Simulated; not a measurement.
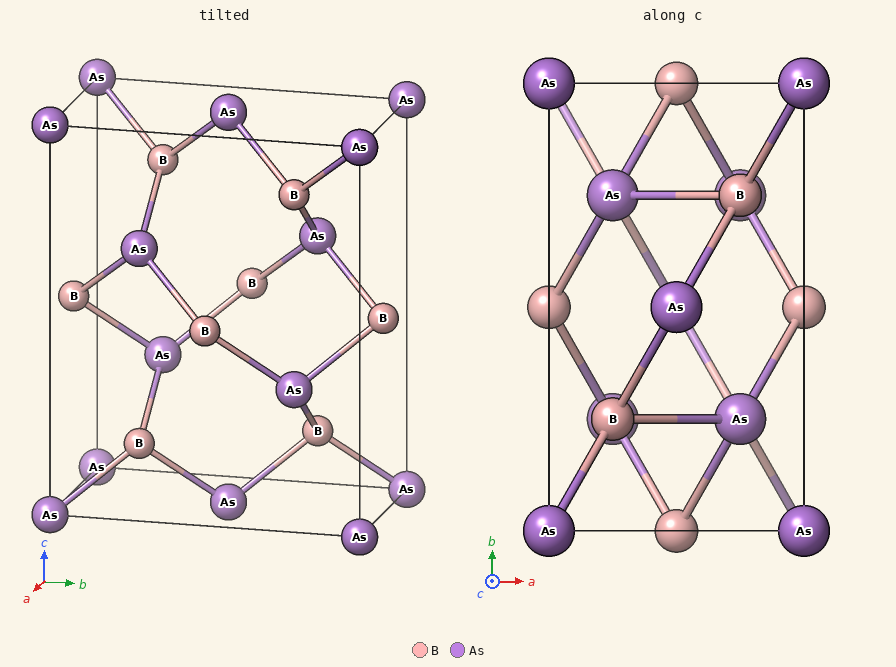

Ball-and-stick representation of a periodic structure, projected slightly off an axis and along the c axis. Lines trace the edges of the conventional unit cell. Cell: a = 3.42 Å, b = 6.01 Å, c = 7.59 Å, α = 90.00°, β = 90.00°, γ = 90.00°.

The structure was taken from a structure type filled with these elements by a generator (whether the compound takes this form wasn't checked). Earlier steps of the study may have refined or changed the cell and positions. The program was used for an electronic-structure calculation on it.

### Explain the picture.

Chemical formula BAs. Symmetry: C222 (No. 21), base-centred orthorhombic lattice. The cell has 12 atoms, namely 6 B, 6 As. B is linked to four As at about 2.1 Å. Each As atom has four B at about 2.1 Å around it. The bonds build a three-dimensional framework.

Level of theory and settings: DFT PBE, scalar-relativistic, plane waves, PAW, a basis cut at 420 eV, k-points about 0.18 Å⁻¹ apart, Gaussian smearing of 0.1 eV, no spin polarisation.

### Predict the gap.

No gap: in this calculation bands cross the Fermi level.

### Predict the Bader charges.

B +0.05 to +0.11 e; As -0.10 to -0.03 e.

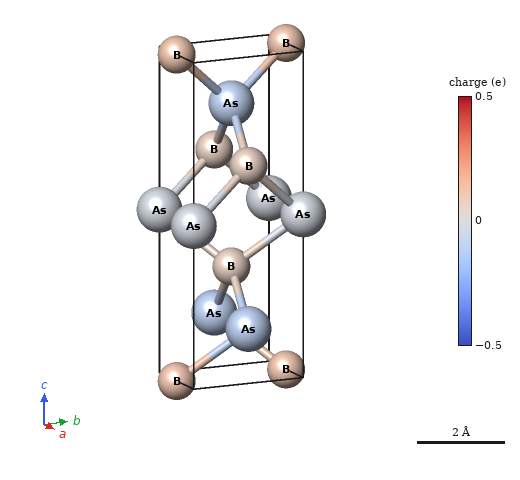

The atoms coloured by those charges. The run's cell of 6 atoms is drawn in a reduced setting, so axes and origin can differ from the first picture.

### Can this geometry be taken as optimised?

Yes. The largest force is 0.01 eV/Å. The pressure is 0.0 GPa, close to zero.

Cost: the PBE single point behind this (6 atoms in its input) took 3.8 min of wall time on one thread of Arm Neoverse V2, with a peak memory of 0.85 GiB. Command: `dft run input.yaml --threads 1 --pin off --max-ram 2560MiB --backend cpu --events-out ev --progress --plain --runs-dir out`. The host was shared, so the time is rough. The program was a development build.
